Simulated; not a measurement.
Al₂GaN₃

```
Al Ga N
1.0
     5.45538    0.00000    0.00000
    -2.72769    4.72450    0.00000
     0.00000    0.00000    7.96919
Al Ga N
6 3 9
Cartesian
  2.7277 1.5748 0.2864
  0.0000 3.1497 2.9428
  0.0000 0.0000 5.5992
  0.0000 0.0000 2.3700
  2.7277 1.5748 5.0264
  0.0000 3.1497 7.6828
  0.0000 0.0000 0.0000
  2.7277 1.5748 2.6564
  0.0000 3.1497 5.3128
  4.0915 0.7874 1.3282
  1.3638 2.3622 3.9846
  -1.3638 3.9371 6.6410
  1.3638 0.7874 1.3282
  -1.3638 2.3622 3.9846
  1.3639 3.9371 6.6410
  2.7277 3.1497 1.3282
  2.7277 0.0000 3.9846
  0.0000 1.5748 6.6410
```

Space group R-3m; a cell that goes back to a database of computed crystals (as listed there, or changed since), not necessarily the ambient phase; started from the Li2GaCu3-166 prototype, which need not be the ambient phase.

Theory: DFT, r2SCAN+rVV10, plane waves, PAW.

The density is the valence pseudo-density of a PAW calculation; it isn't the true density close to the nuclei.

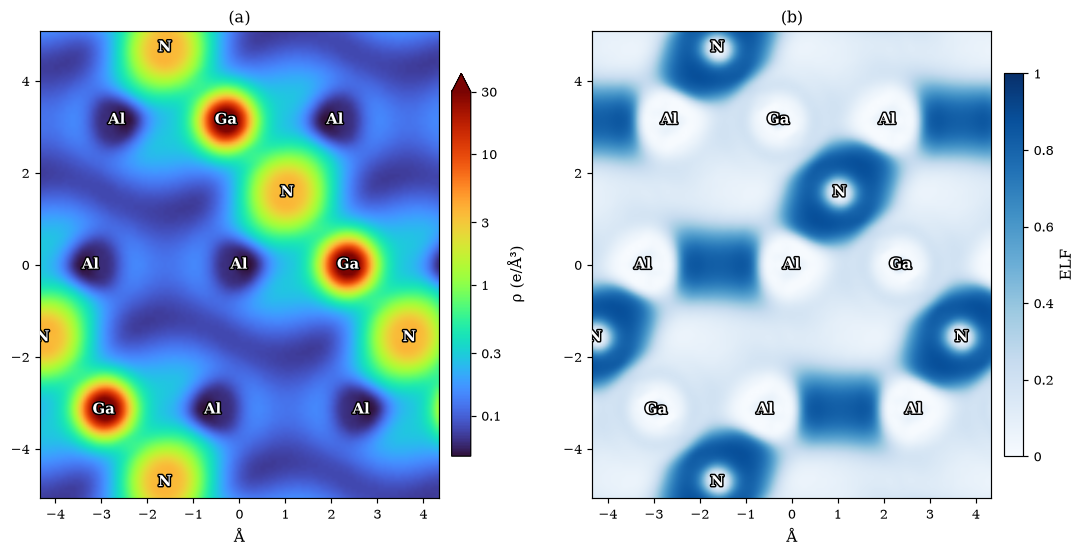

Figure 1. (a) valence pseudo-density; (b) electron localisation function on the (110) plane of the conventional cell.

Q: Describe what can be read from this map.

A: The section cuts through Al, Ga and N sites.
Al–N (1.89 Å): the density is about 0.68 e/Å³ at the midpoint; the ELF peaks at about 0.90 between the atoms; a shared but strongly polarised pair.
Ga–N (2.06 Å): ρ at the midpoint is about 0.6 e/Å³; the ELF peaks at about 0.85 in the valence shell of N, 0.7 Å from its nucleus, and is about 0.35 at the midpoint.
Between the atoms the lowest density in this plane is 0.07 e/Å³.
The ELF also peaks beside Al, away from the bonds: lone-pair regions.

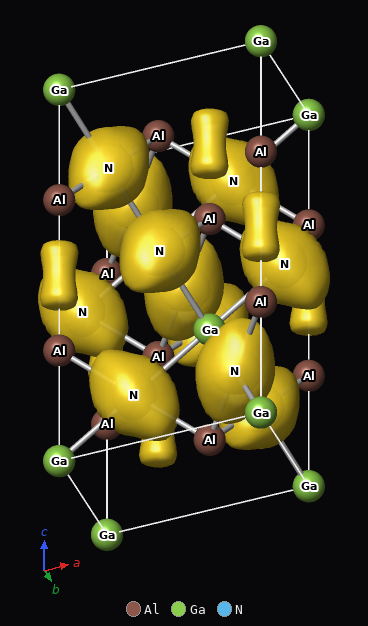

Figure 2. Isosurface of the ELF at 0.75 (yellow), seen at an oblique angle. Core shells and regions of very low density are left out. Sticks mark near contacts.

Q: Where are the electrons localised?

A: The ELF exceeds this value in nine regions on N in which the atom's valence shell and bonds are merged and three pockets between the atoms, centred on no nucleus (multi-centre or interstitial), counted in one cell of 18 atoms. Regions shared between cells count once.

Run time: the r2SCAN+rVV10 single point behind this (6 atoms in its input) took 14 s (wall time) on 2 threads of Arm Neoverse V1, with a peak memory of 0.63 GiB. Launch command: `dft run input.yaml --threads 2 --pin off --max-ram 2211MiB --backend cpu --events-out ev --progress --plain --runs-dir out`. The host was shared, so the time is rough. The program was a development build.
